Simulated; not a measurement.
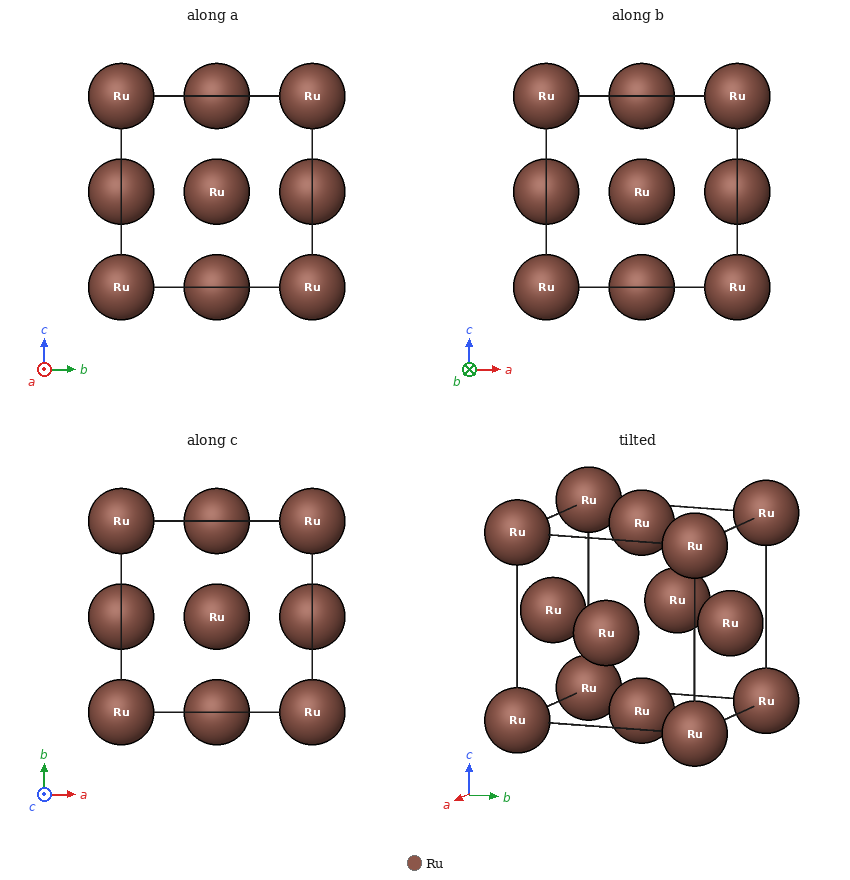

We look at a spheres-only model of the crystal along the a axis, along the b axis, along the c axis and slightly off an axis. The edges of the conventional unit cell are marked.

Lattice parameters: a = 3.844 Å, b = 3.844 Å, c = 3.844 Å, α = 90.00°, β = 90.00°, γ = 90.00°.

Q: Set out the cell and atoms as a table of Wyckoff sites.

A: Space group Fm-3m (No. 225).
```
atom  site       x       y       z
  Ru    4a  0.0000  0.0000  0.0000
```

The structure was taken from a structure type filled with this element by a generator (whether the element takes this form wasn't checked). The cell was then set to another volume. An electronic-structure calculation with the program was run on it.

At this level of theory the cell isn't at rest (stretched, at -8 GPa), so its distances can differ from those at equilibrium, the more so the softer the solid.

Time and hardware: the PBE single point behind this took 0.85 s on 2 threads (processor not recorded). The program was a development build.
